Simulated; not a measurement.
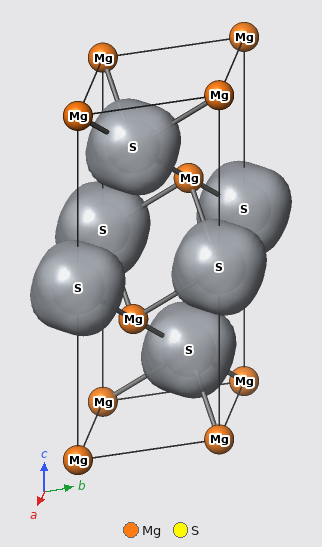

Figure. MgS. Isosurface of the ELF at 0.8 (grey), seen at an oblique angle. Only the valence region is drawn (cores and ρ < 0.01 e/Å³ removed). Sticks mark near contacts.

Space group R-3m; started from the rocksalt prototype, which need not be the ambient phase; changed on purpose from its base cell (epitaxial 111 strain -0.9%).

Theory: DFT, HSE06, plane waves, PAW.

Core electrons are frozen (PAW), and the valence fields are smoothed inside the atomic spheres.

Q: Describe the localisation domains.

A: At this value the surface marks out three regions wrapped around S (the valence shell of each), counted in one cell of 6 atoms. Any copies at cell faces, edges or corners count once.

Values along some short contacts:
Mg–S (2.59 Å): the ELF peaks at about 0.90 in the valence shell of S, 0.9 Å from its nucleus, and falls to about 0.05 next to Mg; a largely ionic contact.

Q: Does the calculation make it a metal, or give it a gap?

A: It is gapped, with a Kohn–Sham gap of 3.8 eV on the k-point mesh, an upper bound to the gap of this method.

The HSE06 single point behind this (2 atoms in its input) needed 26 s of wall time on 4 threads (processor not recorded). Launch command: `dft run input.yaml --threads 4 --pin off --max-ram 3686MiB --backend cpu --events-out ev --progress --plain --runs-dir out`. The program was a development build.
